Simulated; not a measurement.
Given this structure, the end point of a relaxation with DFT PBE, scalar-relativistic, plane waves, PAW; the starting structure was generated, so it need not be a known form of this composition, written in its standard cell:

```yaml
crystal:
  lattice:
    - [3.25254, 0.00000, 0.00000]
    - [0.00000, 3.25254, 0.00000]
    - [0.00000, 0.00000, 3.25254]
  atoms:
    - { symbol: Pb, position: [0.50000, 0.50000, 0.50000] }
```

Predict the [001] zone-axis pattern (100 kV, kinematic, B = 0.5 Å²).

Answer. The spots form a square net with both shortest vectors at d = 3.25 Å, 90.0° apart. They are 1 0 0 and 0 1 0. The pattern has symmetry 4mm. No reflection of this zone is absent.

Strongest reflections with d > 1.00 Å, one of each family (|F|² from tabulated Gaussian fits of the electron scattering factors, times a small damping for the curvature of the Ewald sphere):

```csv
hkl,d (Å),I (strongest = 100)
1 0 0,3.253,100
1 1 0,2.300,63
2 0 0,1.626,34
2 1 0,1.455,26
2 2 0,1.150,15
3 0 0,1.084,13
```

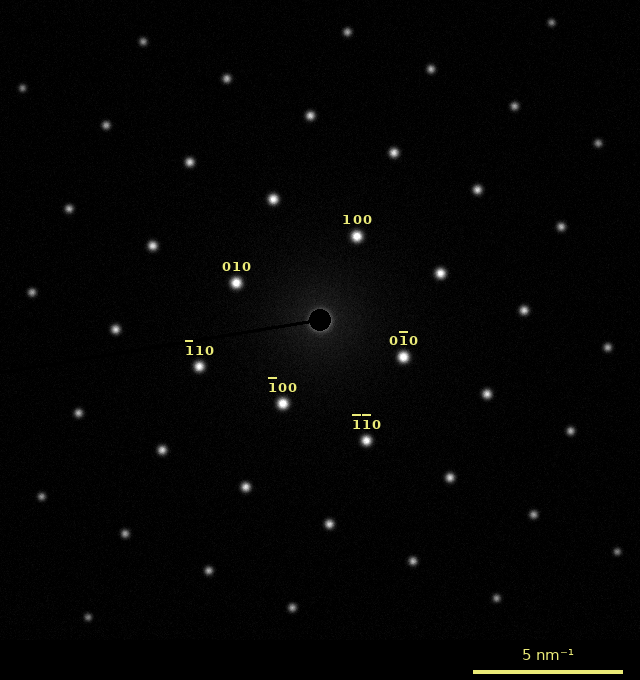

Calculated pattern, seen from the source side with [001] pointing towards the source.

Run time: the PBE cell relaxation behind this needed 4.7 s of wall time on one thread (processor not recorded). The program was a development build.
